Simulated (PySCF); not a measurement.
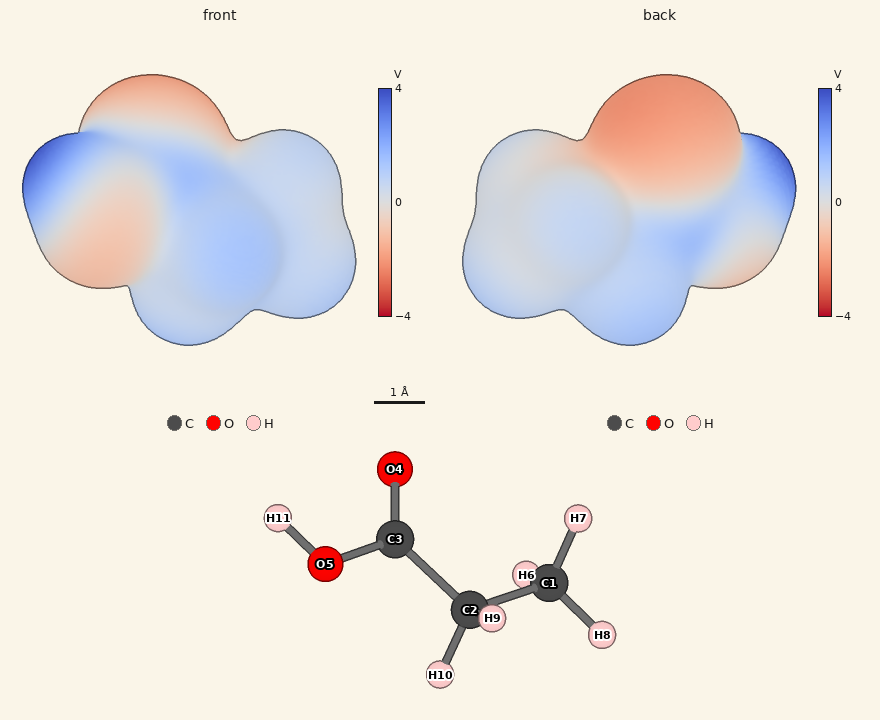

Figure 1: C₃H₆O₂. The electrostatic potential painted on the density surface at 0.004 e/bohr³, seen from the front and from behind; red is negative and blue positive. The bare structure is drawn below in the same view.

Geometry: GFN2-xTB.

Theory: B97-2/pcSseg-1, SCF density, in a chloroform solvent model, non-relativistic in PySCF.

```xyz
11

C    -1.4678    0.1922    0.0732
C    -0.1653   -0.5837   -0.0565
C     1.0389    0.3216   -0.0097
O     1.0269    1.5154    0.1098
O     2.1804   -0.3773   -0.1208
H    -1.4909    0.7344    1.0146
H    -1.5568    0.9154   -0.7329
H    -2.3165   -0.4852    0.0351
H    -0.1278   -1.1346   -0.9989
H    -0.0607   -1.3141    0.7488
H     2.9451    0.2189   -0.0887
```

### Describe the electrostatic potential map.

The most negative region (about −2.1 V) lies over O4, the most positive (about +3.6 V) over H11. O4 is a likely acceptor of a hydrogen bond.

### How polar is the molecule by this calculation?

Its dipole moment is 2.00 D.

Timing: the B97-2/pcSseg-1 NMR shielding run behind this (11 atoms in its input) took 10 s of wall time on one thread of Intel Xeon 6975P-C, with a peak memory of 0.56 GiB. The host was shared with other jobs.
